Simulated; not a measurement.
## Run report: Sr2Cl, geometry relaxation (part 1 of 2)

The run: geometry relaxation of Sr2Cl (3 atoms in the cell). Method and program: DFT PBE, scalar-relativistic, plane waves, PAW, no spin polarisation.

The structure was built on a prototype by a generator; it need not be a known phase. It belongs to a series of runs on one base structure; here: anti-CaC2 type (I4/mmm, No. 139).

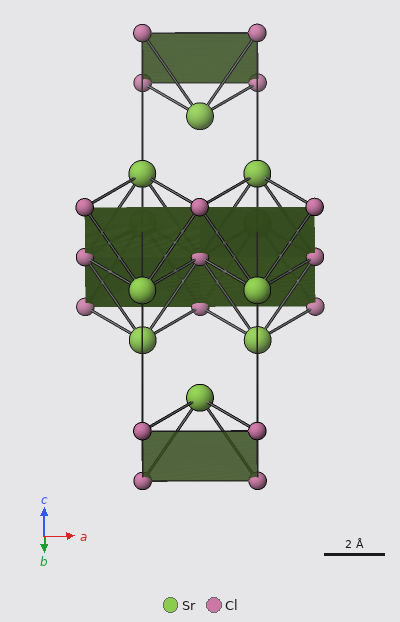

Fig. 1: The starting structure (polyhedral view of the cell 2 times as large as that of the calculation, set on its symmetry axes, seen at an oblique angle; polyhedra are completed across the faces of the cell).

### Key numbers

- outcome: converged
- space group (tolerance 0.01 Å): I4/mmm (139)
- electrons treated: 27
- free energy: −8170.8114 eV
- Fermi energy: 6.841 eV
- gap on the k-point mesh: none (metallic)
- pressure: 0.00 GPa
- final volume: 114.08 Å³
- largest force (length of the vector) at the end: 0.001 eV/Å
- final cell: a = 8.015 Å, b = 8.015 Å, c = 8.015 Å, α = 151.89°, β = 151.89°, γ = 40.17°
- hardware: 1 thread of Arm Neoverse V1, 24 GiB of memory available, shared host
- wall time: 5.5 min
- peak memory: 0.83 GiB

### Remarks

The cell holds an odd number of electrons but the run has no spin polarisation.

### Input file
```yaml
crystal:
  lattice:
    - [-1.9465502281, 1.9465502281, 7.477990843]
    - [1.9465502281, -1.9465502281, 7.477990843]
    - [1.9465502281, 1.9465502281, -7.477990843]
  atoms:
    - { symbol: Sr, position: [0.6463993085, 0.6463993085, 0.0] }
    - { symbol: Sr, position: [0.3536006915, 0.3536006915, 0.0] }
    - { symbol: Cl, position: [0.0, 0.0, 0.0] }
basis:
  ecutwfc: 420
kpoints:
  mp_grid: { grid: [16, 16, 16] }
hamiltonian:
  xc: pbe
scf:
  occupations: { method: gaussian, width: 0.1 }
output:
  forces: true
  stress: true
  eigenvalues: true
  write_density: true
  write_potential: true
  elf: true
  volumetric_format: npy
relax:
  adjacent_minimum: "off"
  f_tol: 0.01
  max_steps: 80
  cell: { stress_tol: 0.05 }
```

Command:
```bash
dft run input.yaml --threads 1 --pin off --max-ram 2560MiB --backend cpu --events-out ev --progress --plain --runs-dir out
```

### Output
```
basis.fft_grid_basis auto: the FFT boxes are laid along the combinations [[1, -1, 0], [0, 1, 0], [1, 0, 1]] of the cell's own vectors, 5.506, 7.969 and 3.893 Å long. The dense box has 40×54×27 points. Along the cell's own vectors, as sized, it would have 54×54×54, 2.70 times as many. Of the 16 symmetry operations that the crystal satisfies within crystal.symmetry.tolerance (time reversal apart; of a slab, those that keep its plane) the dense box along the cell's own vectors carries 16, and the one as laid loses 14 of those. basis.fft_grid_basis: typed keeps the cell's own vectors: state it where this run's energies or levels are differenced outside the engine with another run's, or held beside a run that keeps those vectors. Those combinations have planes normal to reciprocal vector 3, as the cell's own vectors have. Each planar average written beside output.write_density, output.write_potential has a row for each plane of the box: 27. The volumetric files lie along those combinations, not along the cell's own vectors: a cube or XSF file states them, and fields.json those of NumPy files.
Engine: dft, aarch64-unknown-linux-gnu
Pseudopotentials: kind: paw
Pseudopotential: Sr, paw, valence charge 10, recommended cutoff 420 eV (normal), Sr.paw
Pseudopotential: Cl, paw, valence charge 7, recommended cutoff 420 eV (normal), Cl.paw
Functional definition: PBE
  parameter kappa = 0.804
  parameter beta = 0.06672455060314922
  exchange = pbe_x(kappa = kappa, mu = beta*pi^2/3)
  correlation = pbe_c(beta = beta)
Crystal: 3 atoms, lattice volume = 113.338 Å³
Basis set: ecut = 420 eV, 2213 PW (Γ), FFT grids on a1−a2, a2, a1+a3, exchange–correlation on 80×108×54 points (8 copies of the dense FFT grid, shifted against one another)
Bands: 18, of which v1, the nominal top of the filled ones, is band 14 counted from 1 (13 counted from 0)
Symmetry: 16 space group operations
Space group: I4/mmm (ITA 139), of the structure as read, at distance tolerance 4.8e-5 Å
k-points: 349 of 4096
Non-local potential: Sr, projectors of the file, l = 0: 3, l = 1: 2, l = 2: 2
Non-local potential: Cl, projectors of the file, l = 0: 2, l = 1: 2, l = 2: 2
PAW form: soft (Blöchl's): semilocal exchange-correlation on the pseudo side does not see the compensation charge
PAW one-centre angular grid: Sr, 110 points (default); XC on 64 Gauss nodes
PAW one-centre angular grid: Cl, 110 points (default); XC on 64 Gauss nodes
Initial density: superposition of atomic densities (neutral atoms: chi_scale 0, normalization atom), corrected by the library's trained network
Initial wavefunctions: pseudopotential atomic-orbital guess
Functional: x = pbe(κ = 0.804, μ = 0.2195149727645171), c = pbe(β = 0.06672455060314922)
SCF iter   1: F=—  HF=-8170.828851 eV  |F-HF|=—  |Δ(HF+E_count)|=         —  Δρ=3.40e-3  dr2=8.60e-2  ethr=1.77e-3  ⟨swp⟩=10.2  Hψ=42567  notcnv=0
preconditioner: auto → Kerker (q_TF=auto, 2.148 Å⁻¹)  [metal: Δε(μ)=0.008 eV  Ē_g=5.282 eV  σ=0.100 eV  W_gap=0.05  n_scr=20 (ndim 8)  ℏωp=10.5 eV  f_vac=0.000  D(μ)=2.43/eV (n_scr^D=12)]
SCF iter   2: F=—  HF=-8170.821630 eV  |F-HF|=—  |Δ(HF+E_count)|=   7.22e-3  Δρ=2.14e-3  dr2=4.61e-2  ethr=3.18e-4  ⟨swp⟩=1.1  Hψ=9161  notcnv=0  defer=1
SCF iter   3: F=—  HF=-8170.812605 eV  |F-HF|=—  |Δ(HF+E_count)|=   9.02e-3  Δρ=7.82e-4  dr2=7.26e-3  ethr=1.71e-4  ⟨swp⟩=2.0  Hψ=6780  notcnv=0  defer=2
SCF iter   4: F=—  HF=-8170.810883 eV  |F-HF|=—  |Δ(HF+E_count)|=   1.72e-3  Δρ=4.25e-4  dr2=6.28e-4  ethr=2.69e-5  ⟨swp⟩=2.2  Hψ=8513  notcnv=0  defer=16
SCF iter   5: F=—  HF=-8170.810837 eV  |F-HF|=—  |Δ(HF+E_count)|=   4.64e-5  Δρ=9.86e-5  dr2=1.83e-5  ethr=2.33e-6  ⟨swp⟩=2.3  Hψ=10952  notcnv=0  defer=24
SCF iter   6: F=—  HF=-8170.810844 eV  |F-HF|=—  |Δ(HF+E_count)|=   7.04e-6  Δρ=2.35e-5  dr2=8.74e-7  ethr=6.80e-8  ⟨swp⟩=2.4  Hψ=9667  notcnv=0  defer=24
SCF iter   7: F=—  HF=-8170.810845 eV  |F-HF|=—  |Δ(HF+E_count)|=   1.26e-6  Δρ=7.58e-6  dr2=1.21e-7  ethr=3.70e-10  ⟨swp⟩=14.4  Hψ=58676  notcnv=0
SCF iter   8: F=-8170.810845 eV  HF=-8170.810845 eV  |F-HF|=8.58e-9  |Δ(HF+E_count)|=   1.72e-7  Δρ=2.49e-6  dr2=1.45e-8  ethr=3.70e-10  ⟨swp⟩=10.8  Hψ=47566  notcnv=0
SCF 1 converged in 8 iterations: F = -8170.810845 eV  dr2 = 1.45e-8
  greatest PAW one-centre occupation: 0.988 electrons in one spin orbital (limit 2), on the Sr atom at site 1 (counted from 0), in its partial waves of l = 0
relax step   1: F+E_penalty+E_count = -8170.81084531 eV  Δ(F+E_penalty+E_count) = +0.000e0 eV  max|allowed force component| = 4.556e-3 eV/Å  Δτ_max = 0.0000 Å  P = +0.112 GPa  Ω = 113.338 Å³  (8 SCF iters, dr2 threshold 1.00e-7 eV, accepted)
Crystal: 3 atoms, lattice volume = 113.702 Å³
Initial density: handed on by an earlier stage of this run
Initial wavefunctions: those handed on with the density
iter 1 solved again at ethr=2.51e-6 eV; its pass at ethr=3.10e-3 eV (dr2=6.78e-4 eV) is discarded
SCF iter   1: F=—  HF=-8170.811421 eV  |F-HF|=—  |Δ(HF+E_count)|=         —  Δρ=3.18e-4  dr2=6.42e-4  ethr=2.51e-6  ⟨swp⟩=2.5  Hψ=42314  notcnv=0
preconditioner: auto → Kerker (q_TF=auto, 2.147 Å⁻¹)  [metal: Δε(μ)=0.005 eV  Ē_g=5.427 eV  σ=0.100 eV  W_gap=0.03  n_scr=20 (ndim 8)  ℏωp=10.4 eV  f_vac=0.000  D(μ)=2.57/eV (n_scr^D=12)]
SCF iter   2: F=—  HF=-8170.811339 eV  |F-HF|=—  |Δ(HF+E_count)|=   8.23e-5  Δρ=1.80e-4  dr2=2.93e-4  ethr=2.38e-6  ⟨swp⟩=1.0  Hψ=6282  notcnv=0
SCF iter   3: F=—  HF=-8170.811270 eV  |F-HF|=—  |Δ(HF+E_count)|=   6.90e-5  Δρ=9.53e-5  dr2=7.34e-5  ethr=1.08e-6  ⟨swp⟩=1.8  Hψ=6657  notcnv=0
SCF iter   4: F=—  HF=-8170.811249 eV  |F-HF|=—  |Δ(HF+E_count)|=   2.06e-5  Δρ=4.39e-5  dr2=6.68e-6  ethr=2.72e-7  ⟨swp⟩=2.0  Hψ=7873  notcnv=0
SCF iter   5: F=—  HF=-8170.811248 eV  |F-HF|=—  |Δ(HF+E_count)|=   1.47e-6  Δρ=1.31e-5  dr2=4.95e-7  ethr=2.47e-8  ⟨swp⟩=2.0  Hψ=9009  notcnv=0
SCF iter   6: F=-8170.811248 eV  HF=-8170.811248 eV  |F-HF|=5.12e-9  |Δ(HF+E_count)|=   2.29e-8  Δρ=5.16e-6  dr2=6.05e-8  ethr=5.09e-10  ⟨swp⟩=11.8  Hψ=52235  notcnv=0
SCF 2 converged in 6 iterations: F = -8170.811248 eV  dr2 = 6.05e-8
relax step   2: F+E_penalty+E_count = -8170.81124768 eV  Δ(F+E_penalty+E_count) = -4.024e-4 eV  max|allowed force component| = 7.716e-3 eV/Å  Δτ_max = 0.0001 Å  P = +0.056 GPa  Ω = 113.702 Å³  energy of the carried Pulay correction = -4.831e-6 eV  (6 SCF iters, dr2 threshold 1.37e-7 eV, accepted)
Crystal: 3 atoms, lattice volume = 114.116 Å³
iter 1 solved again at ethr=2.13e-6 eV; its pass at ethr=3.10e-3 eV (dr2=5.76e-4 eV) is discarded
SCF iter   1: F=—  HF=-8170.811464 eV  |F-HF|=—  |Δ(HF+E_count)|=         —  Δρ=4.31e-4  dr2=5.07e-4  ethr=2.13e-6  ⟨swp⟩=3.0  Hψ=46503  notcnv=0
preconditioner: auto → Kerker (q_TF=auto, 2.146 Å⁻¹)  [metal: Δε(μ)=0.009 eV  Ē_g=5.408 eV  σ=0.100 eV  W_gap=0.05  n_scr=20 (ndim 8)  ℏωp=10.4 eV  f_vac=0.000  D(μ)=2.56/eV (n_scr^D=12)]
SCF iter   2: F=—  HF=-8170.811371 eV  |F-HF|=—  |Δ(HF+E_count)|=   9.24e-5  Δρ=2.41e-4  dr2=2.00e-4  ethr=1.88e-6  ⟨swp⟩=1.7  Hψ=6750  notcnv=0
SCF iter   3: F=—  HF=-8170.811324 eV  |F-HF|=—  |Δ(HF+E_count)|=   4.73e-5  Δρ=7.66e-5  dr2=3.95e-5  ethr=7.41e-7  ⟨swp⟩=2.0  Hψ=7090  notcnv=0
SCF iter   4: F=—  HF=-8170.811315 eV  |F-HF|=—  |Δ(HF+E_count)|=   9.22e-6  Δρ=3.02e-5  dr2=4.96e-6  ethr=1.46e-7  ⟨swp⟩=2.1  Hψ=7838  notcnv=0
SCF iter   5: F=—  HF=-8170.811311 eV  |F-HF|=—  |Δ(HF+E_count)|=   3.71e-6  Δρ=9.20e-6  dr2=2.86e-7  ethr=1.84e-8  ⟨swp⟩=2.4  Hψ=8346  notcnv=0
SCF iter   6: F=-8170.811311 eV  HF=-8170.811311 eV  |F-HF|=9.57e-9  |Δ(HF+E_count)|=   1.91e-8  Δρ=2.78e-6  dr2=2.03e-8  ethr=1.21e-10  ⟨swp⟩=9.2  Hψ=50792  notcnv=0
SCF 3 converged in 6 iterations: F = -8170.811311 eV  dr2 = 2.03e-8
relax step   3: F+E_penalty+E_count = -8170.81131093 eV  Δ(F+E_penalty+E_count) = -6.325e-5 eV  max|allowed force component| = 2.005e-2 eV/Å  Δτ_max = 0.0061 Å  P = +0.008 GPa  Ω = 114.116 Å³  energy of the carried Pulay correction = -1.035e-5 eV  (6 SCF iters, dr2 threshold 3.26e-8 eV, accepted)
Crystal: 3 atoms, lattice volume = 114.081 Å³
iter 1 solved again at ethr=2.15e-7 eV; its pass at ethr=3.10e-3 eV (dr2=5.81e-5 eV) is discarded
SCF iter   1: F=—  HF=-8170.811419 eV  |F-HF|=—  |Δ(HF+E_count)|=         —  Δρ=1.83e-4  dr2=8.70e-5  ethr=2.15e-7  ⟨swp⟩=3.6  Hψ=45243  notcnv=0
preconditioner: auto → Kerker (q_TF=auto, 2.146 Å⁻¹)  [metal: Δε(μ)=0.008 eV  Ē_g=5.396 eV  σ=0.100 eV  W_gap=0.05  n_scr=20 (ndim 8)  ℏωp=10.4 eV  f_vac=0.000  D(μ)=2.57/eV (n_scr^D=12)]
SCF iter   2: F=—  HF=-8170.811402 eV  |F-HF|=—  |Δ(HF+E_count)|=   1.66e-5  Δρ=1.07e-4  dr2=3.52e-5  ethr=2.15e-7  ⟨swp⟩=1.6  Hψ=8280  notcnv=0
SCF iter   3: F=—  HF=-8170.811397 eV  |F-HF|=—  |Δ(HF+E_count)|=   5.01e-6  Δρ=2.17e-5  dr2=1.84e-6  ethr=1.30e-7  ⟨swp⟩=2.5  Hψ=9897  notcnv=0
SCF iter   4: F=—  HF=-8170.811392 eV  |F-HF|=—  |Δ(HF+E_count)|=   4.76e-6  Δρ=6.60e-6  dr2=3.01e-7  ethr=6.81e-9  ⟨swp⟩=2.0  Hψ=8312  notcnv=0
SCF iter   5: F=—  HF=-8170.811392 eV  |F-HF|=—  |Δ(HF+E_count)|=   4.65e-8  Δρ=3.51e-6  dr2=6.30e-8  ethr=1.11e-9  ⟨swp⟩=2.0  Hψ=7060  notcnv=0
SCF iter   6: F=-8170.811392 eV  HF=-8170.811392 eV  |F-HF|=1.92e-9  |Δ(HF+E_count)|=   8.18e-9  Δρ=1.34e-6  dr2=7.12e-9  ethr=9.30e-11  ⟨swp⟩=10.5  Hψ=46450  notcnv=0
SCF 4 converged in 6 iterations: F = -8170.811392 eV  dr2 = 7.12e-9
relax step   4: F+E_penalty+E_count = -8170.81139228 eV  Δ(F+E_penalty+E_count) = -8.135e-5 eV  max|allowed force component| = 7.125e-4 eV/Å  Δτ_max = 0.0039 Å  P = +0.004 GPa  Ω = 114.081 Å³  energy of the carried Pulay correction = -9.871e-6 eV  (6 SCF iters, dr2 threshold 2.51e-8 eV, accepted)
Initial wavefunctions: pseudopotential atomic-orbital guess (no wavefunctions were taken with the density)
iter 1 solved again at ethr=6.40e-7 eV; its pass at ethr=3.10e-3 eV (dr2=1.73e-4 eV) is discarded
SCF iter   1: F=—  HF=-8170.811404 eV  |F-HF|=—  |Δ(HF+E_count)|=         —  Δρ=6.27e-6  dr2=1.30e-8  ethr=6.40e-7  ⟨swp⟩=3.5  Hψ=61901  notcnv=0
eigensolver tolerance schedule: the retry pair's looser diagonalisation over-reported the residual by 13288.01 of it (diagonalisation noise at an unbounded share of the residual, at the tolerance the schedule requests for it); recorded, not acted on — ethr = c·dr2/N_el stays at c = 1.0e-1
preconditioner: auto → Kerker (q_TF=auto, 2.146 Å⁻¹)  [metal: Δε(μ)=0.009 eV  Ē_g=5.398 eV  σ=0.100 eV  W_gap=0.05  n_scr=20 (ndim 8)  ℏωp=10.4 eV  f_vac=0.000  D(μ)=2.56/eV (n_scr^D=12)]
SCF iter   2: F=—  HF=-8170.811403 eV  |F-HF|=—  |Δ(HF+E_count)|=   1.69e-6  Δρ=3.37e-6  dr2=5.01e-9  ethr=4.81e-11  ⟨swp⟩=3.7  Hψ=16479  notcnv=0
SCF iter   3: F=—  HF=-8170.811403 eV  |F-HF|=—  |Δ(HF+E_count)|=   1.32e-7  Δρ=1.20e-6  dr2=2.41e-9  ethr=1.86e-11  ⟨swp⟩=1.8  Hψ=9074  notcnv=0
SCF iter   4: F=—  HF=-8170.811403 eV  |F-HF|=—  |Δ(HF+E_count)|=   1.09e-8  Δρ=6.19e-7  dr2=7.39e-10  ethr=8.94e-12  ⟨swp⟩=2.5  Hψ=9778  notcnv=0
SCF iter   5: F=—  HF=-8170.811403 eV  |F-HF|=—  |Δ(HF+E_count)|=   2.50e-9  Δρ=2.65e-7  dr2=1.56e-10  ethr=2.74e-12  ⟨swp⟩=2.6  Hψ=9579  notcnv=0
SCF iter   6: F=-8170.811403 eV  HF=-8170.811403 eV  |F-HF|=7.28e-12  |Δ(HF+E_count)|=  2.36e-11  Δρ=8.77e-8  dr2=1.87e-11  ethr=1.00e-12  ⟨swp⟩=6.1  Hψ=35699  notcnv=0
SCF 5 converged in 6 iterations: F = -8170.811403 eV  dr2 = 1.87e-11
relax step   5: F+E_penalty+E_count = -8170.81140270 eV  Δ(F+E_penalty+E_count) = -1.042e-5 eV  max|allowed force component| = 6.906e-4 eV/Å  Δτ_max = 0.0000 Å  P = +0.005 GPa  Ω = 114.081 Å³  stress off target by 6.74e-3 GPa  SCF on the basis re-selected at this cell (its energy is not comparable with the rows above)  (6 SCF iters)
```

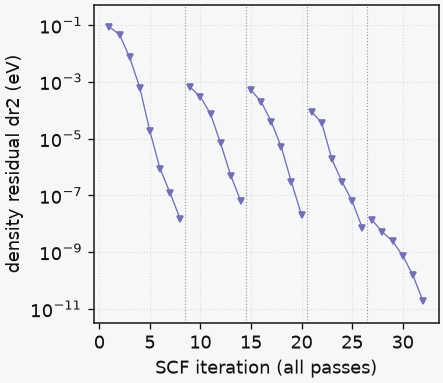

Fig. 2: Convergence of the self-consistent field: density residual dr2 against the SCF iteration. The dotted lines part the SCF passes of the relaxation: geometry steps, rejected trials and re-solves on a re-selected basis. The 5 passes take 6 to 8 iterations each, 32 in all.
